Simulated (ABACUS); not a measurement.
## Ge: single-point calculation (part 2 of 2)

Continued. System: Ge (I4/mmm, 1 atom in the cell). Method: Kohn-Sham DFT of a periodic cell, revPBE, SG15 ONCV 1.2 PBE, no spin polarisation (ABACUS 3.10.1); cutoff 1074.85 eV, 12×12×12 k-mesh, fermi-dirac of 0.05 eV. The structure was built on a prototype by a generator; it need not be a known phase. It belongs to a series of runs on one base structure; here: functional = revPBE.

Geometry of the input (Å; fractional positions):
```
-1.6084  1.6084  1.8732
1.6084  -1.6084  1.8732
1.6084  1.6084  -1.8732
Ge 0.5000  0.5000  0.0000
```

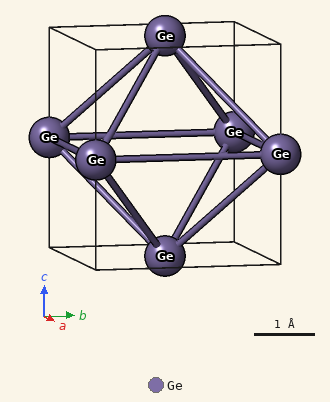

Fig. 1: The input geometry (ball-and-stick view of the cell 2 times as large as that of the calculation, set on its symmetry axes, seen slightly off an axis). An atom can appear more than once, as a periodic image.

What the program printed, continued:
```
 PW ALGORITHM --------------- ION=   1  ELEC=   2--------------------------------

 Density error is 0.000158389444065
                          Error Threshold = 3.91745771657e-05
----------------------------------------------------------
     Energy           Rydberg                 eV
----------------------------------------------------------
 E_KohnSham     -141.6177645168      -1926.8085354514
 E_Harris       -141.6890287242      -1927.7781347341
 E_Fermi        1.0211388121         13.8933062941
----------------------------------------------------------

 PW ALGORITHM --------------- ION=   1  ELEC=   3--------------------------------

 Density error is 2.19871799488e-05
                          Error Threshold = 1.13135317189e-06
----------------------------------------------------------
     Energy           Rydberg                 eV
----------------------------------------------------------
 E_KohnSham     -141.6178172282      -1926.8092526260
 E_Harris       -141.6142485245      -1926.7606979214
 E_Fermi        1.0198643053         13.8759657395
----------------------------------------------------------

 PW ALGORITHM --------------- ION=   1  ELEC=   4--------------------------------

 Density error is 3.53830871031e-06
                          Error Threshold = 1.57051285348e-07
----------------------------------------------------------
     Energy           Rydberg                 eV
----------------------------------------------------------
 E_KohnSham     -141.6178178148      -1926.8092606072
 E_Harris       -141.6268138272      -1926.9316576357
 E_Fermi        1.0195669341         13.8719197959
----------------------------------------------------------

 PW ALGORITHM --------------- ION=   1  ELEC=   5--------------------------------

 Density error is 7.76358220071e-08
                          Error Threshold = 2.52736336451e-08
----------------------------------------------------------
     Energy           Rydberg                 eV
----------------------------------------------------------
 E_KohnSham     -141.6178180966      -1926.8092644412
 E_Harris       -141.6191781029      -1926.8277682765
 E_Fermi        1.0195708255         13.8719727418
----------------------------------------------------------

 PW ALGORITHM --------------- ION=   1  ELEC=   6--------------------------------

 Density error is 1.28427610872e-08
                          Error Threshold = 5.54541585765e-10
----------------------------------------------------------
     Energy           Rydberg                 eV
----------------------------------------------------------
 E_KohnSham     -141.6178181431      -1926.8092650740
 E_Harris       -141.6170024938      -1926.7981675960
 E_Fermi        1.0195719593         13.8719881670
----------------------------------------------------------

 PW ALGORITHM --------------- ION=   1  ELEC=   7--------------------------------

 Density error is 2.79563349673e-10
                          Error Threshold = 9.1734007766e-11
----------------------------------------------------------
     Energy           Rydberg                 eV
----------------------------------------------------------
 E_KohnSham     -141.6178181445      -1926.8092650924
 E_KS(sigma->0) -141.6176699061      -1926.8072482059
 E_Harris       -141.6177376112      -1926.8081693809
 E_band         -5.6944171128        -77.4765195234
 E_one_elec     -42.1949127363       -574.0912398265
 E_Hartree      29.5670061451        402.2797563749
 E_xc           -17.4798658635       -237.8257760191
 E_Ewald        -111.5097492131      -1517.1679718487
 E_entropy(-TS) -0.0002964767        -0.0040337730
 E_descf        0.0000000000         0.0000000000
 E_exx          0.0000000000         0.0000000000
 E_Fermi        1.0195772120         13.8720596336
----------------------------------------------------------

 charge density convergence is achieved
 final etot is -1926.8092651 eV
 EFERMI = 13.872059634 eV

 STATE ENERGY(eV) AND OCCUPATIONS    NSPIN == 1
 1/41 kpoint (Cartesian) = 0.0000 0.0000 0.0000 (1563 pws)
       1       -11.1921     0.00115741
       2       -11.1921     0.00115741
       3       -11.1752     0.00115741
       4       -11.1407     0.00115741
       5       -11.1041     0.00115741
       6       0.829498     0.00115741
       7        22.4372    4.65298e-78
       8        22.7403    1.08420e-80
       9        22.7403    1.08420e-80
      10        27.5975        0.00000
      11        27.5975        0.00000

 2/41 kpoint (Cartesian) = 0.025905 0.0000 -0.022244 (1546 pws)
       1       -11.1895     0.00925926
       2       -11.1894     0.00925926
       3       -11.1723     0.00925926
       4       -11.1410     0.00925926
       5       -11.1055     0.00925926
       6        1.00214     0.00925926
       7        21.0604    3.38551e-65
       8        22.2471    1.66834e-75
       9        22.4651    2.12799e-77
      10        27.0688        0.00000
      11        27.8688        0.00000

 3/41 kpoint (Cartesian) = 0.051811 0.0000 -0.044488 (1545 pws)
       1       -11.1897     0.00925926
       2       -11.1834     0.00925926
       3       -11.1566     0.00925926
       4       -11.1414     0.00925926
       5       -11.1089     0.00925926
       6        1.51964     0.00925926
       7        18.1472    6.81107e-40
       8        21.2692    5.19688e-67
       9        22.1620    9.14863e-75
      10        26.1587        0.00000
      11        27.1377        0.00000

 4/41 kpoint (Cartesian) = 0.077716 0.0000 -0.066731 (1547 pws)
       1       -11.1946     0.00925926
       2       -11.1785     0.00925926
       3       -11.1410     0.00925926
       4       -11.1307     0.00925926
       5       -11.1117     0.00925926
       6        2.37885     0.00925926
       7        15.1159    1.45426e-13
       8        20.3182    9.46675e-59
       9        21.7963    1.37378e-71
      10        25.3593        0.00000
      11        26.0194        0.00000

 5/41 kpoint (Cartesian) = 0.10362 0.0000 -0.088975 (1557 pws)
       1       -11.2002     0.00925926
       2       -11.1782     0.00925926
       3       -11.1397     0.00925926
       4       -11.1112     0.00925926
       5       -11.1039     0.00925926
       6        3.56542     0.00925926
       7        12.2974     0.00925926
       8        19.5773    2.58051e-52
       9        21.4716    9.07178e-69
      10        24.6709        0.00000
      11        25.1531        0.00000

 6/41 kpoint (Cartesian) = 0.12953 0.0000 -0.11122 (1549 pws)
       1       -11.2044     0.00925926
       2       -11.1805     0.00925926
       3       -11.1392     0.00925926
       4       -11.1082     0.00925926
       5       -11.0840     0.00925926
       6        5.00986     0.00925926
       7        9.85253     0.00925926
       8        19.1140    2.72630e-48
       9        21.2576    6.55595e-67
      10        24.2001        0.00000
      11        24.6228        0.00000

[... levels at 35 further k points ...]

------------------------------------------------------------------------------------------
 TOTAL-FORCE (eV/Angstrom)
------------------------------------------------------------------------------------------
                       Ge1         0.0000000000         0.0000000000         0.0000000000
------------------------------------------------------------------------------------------

----------------------------------------------------------------
 TOTAL-STRESS (KBAR)
----------------------------------------------------------------
        27.8706474825        -0.0000000000        -0.0000000000
        -0.0000000000        27.8706474825         0.0000000000
         0.0000000000         0.0000000000        35.4265857407
----------------------------------------------------------------
 TOTAL-PRESSURE: 30.389294 KBAR

 --------------------------------------------
 !FINAL_ETOT_IS -1926.8092650924374993 eV
 --------------------------------------------
```

Standard output:
```
ABACUS v3.10.1

               Atomic-orbital Based Ab-initio Computation at UStc

 dft_functional readin is: revpbe
 dft_functional in pseudopot file is: PBE
 Please make sure this is what you need

%%%%%%%%%%%%%%%%%%%%%%%%%%%%%%%%%%%%%%%%%%%%%%%%%%%%%%%%%%%%%%%%%%%%%%%%%%%%%%%%%%%%%%%%%%%%%%%%%%%%%%%%%
 Warning: the number of valence electrons in pseudopotential > 4 for Ge: [Ar] 3d10 4s2 4p2
 Pseudopotentials with additional electrons can yield (more) accurate outcomes, but may be less efficient.
 If you're confident that your chosen pseudopotential is appropriate, you can safely ignore this warning.
%%%%%%%%%%%%%%%%%%%%%%%%%%%%%%%%%%%%%%%%%%%%%%%%%%%%%%%%%%%%%%%%%%%%%%%%%%%%%%%%%%%%%%%%%%%%%%%%%%%%%%%%%

 UNIFORM GRID DIM        : 32 * 32 * 32
 UNIFORM GRID DIM(BIG)   : 32 * 32 * 32
 ---------------------------------------------------------
 Self-consistent calculations for electrons
 ---------------------------------------------------------
 SPIN    KPOINTS         PROCESSORS  THREADS
 1       163             4           4
 ---------------------------------------------------------
 Use plane wave basis
 ---------------------------------------------------------
 ELEMENT NATOM       XC
 Ge      1
 ---------------------------------------------------------
 Initial plane wave basis and FFT box
 ---------------------------------------------------------
 -------------------------------------------
 SELF-CONSISTENT :
 -------------------------------------------
 START CHARGE      : atomic
 ITER       ETOT/eV          EDIFF/eV         DRHO     TIME/s
 DA1     -1.92679849e+03   0.00000000e+00   5.4844e-03   1.47
 DA2     -1.92680854e+03  -1.00483978e-02   1.5839e-04   0.41
 DA3     -1.92680925e+03  -7.17174591e-04   2.1987e-05   0.45
 DA4     -1.92680926e+03  -7.98126847e-06   3.5383e-06   0.36
 DA5     -1.92680926e+03  -3.83394144e-06   7.7636e-08   0.34
 DA6     -1.92680927e+03  -6.32819132e-07   1.2843e-08   0.53
 DA7     -1.92680927e+03  -1.84493232e-08   2.7956e-10   0.39
----------------------------------------------------------------
 TOTAL-STRESS (KBAR)
----------------------------------------------------------------
        27.8706474825        -0.0000000000        -0.0000000000
        -0.0000000000        27.8706474825         0.0000000000
         0.0000000000         0.0000000000        35.4265857407
----------------------------------------------------------------
 TOTAL-PRESSURE: 30.389294 KBAR
```

Results in brief:

- outcome: converged
- space group (tolerance 0.01 Å): I4/mmm (139)
- electrons treated: 14
- free energy: −1926.8093 eV
- Fermi energy: 13.872 eV
- gap on the k-point mesh: none (metallic)
- pressure: 3.04 GPa
- largest force (length of the vector): under 0.001 eV/Å
- hardware: 4 threads of Intel Xeon (Granite Rapids), 32 GiB of memory available, shared host
- wall time: 4.5 s (CPU time 18 s)
- peak memory: 0.28 GiB
